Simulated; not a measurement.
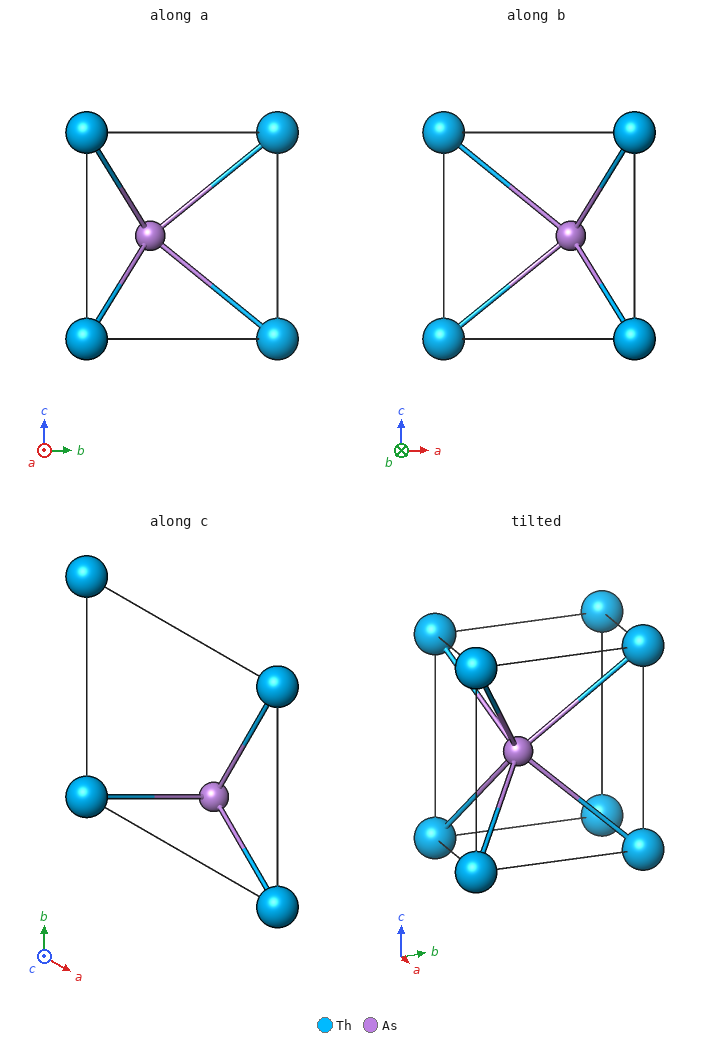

View along the a axis, along the b axis, along the c axis and slightly off an axis, drawn as a ball-and-stick model. Thin lines show the conventional unit cell, with boundary atoms drawn in all their periodic places.

Lattice parameters: a = 4.2791 Å, b = 4.2791 Å, c = 4.0105 Å, α = 90.000°, β = 90.000°, γ = 120.000°.

### Give the atomic positions as a CIF with its space group and independent sites.

```cif
data_structure
_symmetry_space_group_name_H-M 'P -6 m 2'
_symmetry_Int_Tables_number 187
_cell_length_a 4.2791
_cell_length_b 4.2791
_cell_length_c 4.0105
_cell_angle_alpha 90.000
_cell_angle_beta 90.000
_cell_angle_gamma 120.000
_cell_volume 63.60
loop_
_atom_site_label
_atom_site_type_symbol
_atom_site_symmetry_multiplicity
_atom_site_Wyckoff_symbol
_atom_site_fract_x
_atom_site_fract_y
_atom_site_fract_z
_atom_site_occupancy
Th1 Th 1 a 0.0000 0.0000 0.0000 1
As1 As 1 f 0.6667 0.3333 0.5000 1
```

It goes back to a structure type filled with these elements by a generator (whether the compound takes this form wasn't checked). It was relaxed with the program, DFT PBEsol, scalar-relativistic, plane waves, PAW under a constraint or pressure on the cell, so some stress remains.

At this level of theory the cell isn't at rest (stretched, at -12 GPa), so its distances can differ from those at equilibrium, the more so the softer the solid.

Timing: a run of the PBEsol fixed-volume relaxation behind this (2 atoms in its input) needed 3.6 s of wall time on 4 threads of Arm Neoverse V1. Command: `dft run input.yaml --threads 4 --pin off --max-ram 4096MiB --backend cpu --events-out ev --progress --plain --runs-dir out`. The host was shared, and the program was a development build.
